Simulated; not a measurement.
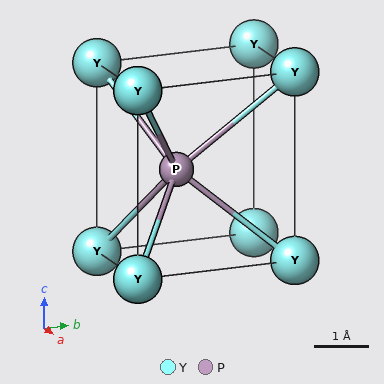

A ball-and-stick rendering, viewed slightly off an axis. The parallelepiped is the conventional unit cell. Cell: a = 3.91 Å, b = 3.91 Å, c = 3.56 Å, α = 90.00°, β = 90.00°, γ = 120.00°.

The structure comes from a structure type filled with these elements by a generator (whether the compound takes this form wasn't checked). Earlier steps of the study, as a rule a relaxation of our own, may have changed the cell and positions, so they can lie some per cent off the listed ones. The program was used for an electronic-structure calculation on it.

### Characterise what is shown.

This is YP. The symmetry is that of P-6m2 (No. 187), on a primitive hexagonal lattice. In terms of structure types, this is tungsten carbide (WC) type. Content of the cell: 1 Y, 1 P (Z = 1). Y is coordinated by six P in a trigonal prismatic arrangement at about 2.9 Å. P is coordinated by six Y in a trigonal prismatic arrangement at about 2.9 Å. The bonds build a three-dimensional framework.

Electronic-structure method: unnamed code, DFT PBE, scalar-relativistic, plane waves, PAW. Parameters: a basis cut at 420 eV, a 10×10×10 mesh of k-points, Gaussian smearing of 0.05 eV, no spin polarisation.

### Does it come out as a metal, or with a gap?

No gap: in this calculation bands cross the Fermi level.

### How are the electrons shared out in a Bader analysis?

Y +1.72 e; P -1.72 e.

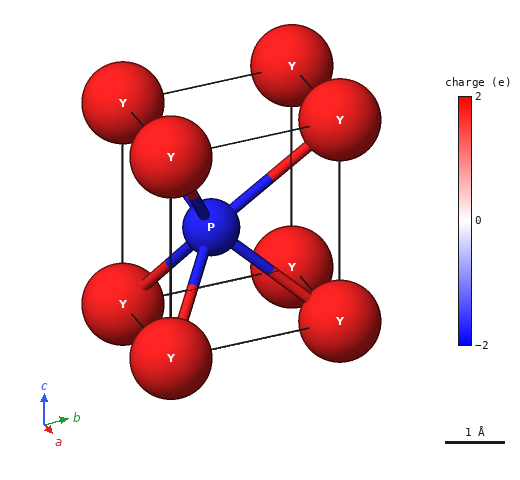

The atoms coloured by those charges. The run's cell of 2 atoms is drawn.

### Can this geometry be taken as optimised?

Yes. All forces vanish to within 0.01 eV/Å. The pressure is 0.0 GPa, close to zero.

Run time: the PBE single point behind this (2 atoms in its input) took 16 s (wall time) on 2 threads of Arm Neoverse V2, with a peak memory of 0.38 GiB. Command: `dft run input.yaml --threads 2 --pin off --max-ram 2662MiB --backend cpu --events-out ev --progress --plain --runs-dir out`. The host was shared, so the time is rough. The program was a development build.
